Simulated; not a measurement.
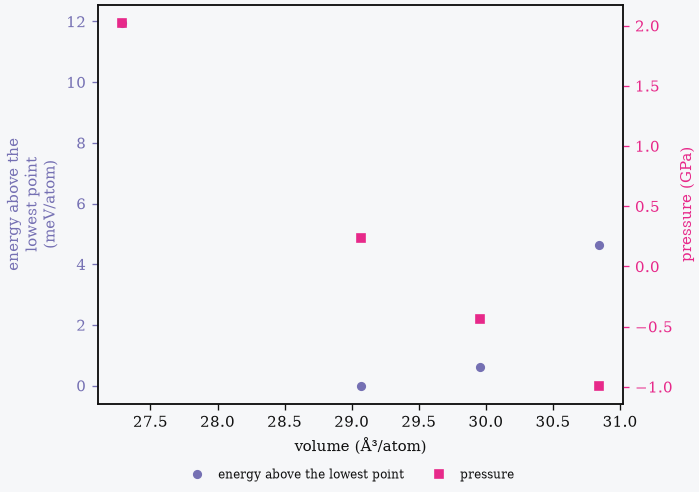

The picture above shows the energy above the lowest point and pressure against volume for TlCl, space group Pm-3m (No. 221) (one of a set of cubic test structures, which need not be the stable phase).

Calculation (development build): equation of state of a cubic crystal from periodic Kohn-Sham density functional theory without spin, third-order Birch-Murnaghan fit to the free energies; pressure corrected for the finite basis. Level: HSE06, no spin-orbit coupling.

- structure type: CsCl
- atoms in cell: 2
- space group number: 221
- lattice centring: simple cubic
- k mesh: 4×4×4
- occupation method: Fermi–Dirac
- occupation width: 0.05 eV
- wave cutoff: 420 eV
- datasets: soft-1 PAW
- density tolerance: 1e-10 eV
- bands: 14
- density cutoff ratio: 4
- search for lower states: default
- exchange singularity: Wigner-Seitz

The point at volume 28.18 Å³/atom is left out of the plot. What does the calculation give there?

```tsv
volume (Å³/atom)	energy above the lowest point (meV/atom)	pressure (GPa)
28.18	3.5	1.048
```

Keep in mind: modest k-mesh, values are not fully converged in k; no spin-orbit coupling with 6p elements.
